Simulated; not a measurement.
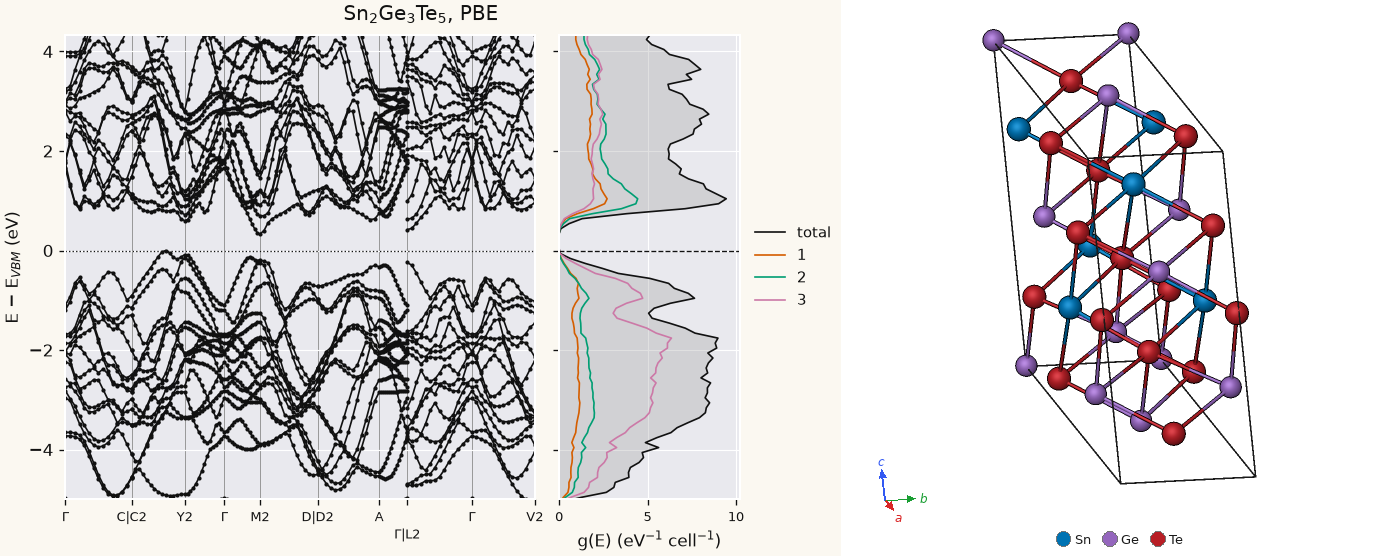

Band structure and density of states, beside the structure. Energies are counted from the top of the valence band. The partial curves are projected on Löwdin-orthogonalised atomic shells.

Structure: Sn2Ge3Te5, space group Cm, 10 atoms in the cell.

Method: DFT PBE, scalar-relativistic, plane waves, PAW, no spin polarisation, 10×10×4 k mesh, Gaussian smearing of 0.02 eV.

> The numbered curves are projections. Which is which? The candidates: Ge, Sn, Te.

1 is Sn; 2 is Ge; 3 is Te.

> What does the band structure say about the gap?

The bands leave a gap. The gap along this path is 0.33 eV and indirect, from the valence-band top between C2 and Y2 to the conduction-band bottom at M2; the smallest direct gap is 0.51 eV, at M2.

The structure is an invented one, so it need not be a known or stable phase. Spin-orbit coupling is left out, which matters for Te.

Timing: the PBE single point behind this (10 atoms in its input) took 18 min on 4 threads of Intel Xeon at 2.5 GHz (Skylake/Cascade Lake), with a peak memory of 5.9 GiB. The host was shared, so the time is rough. The program was a development build.
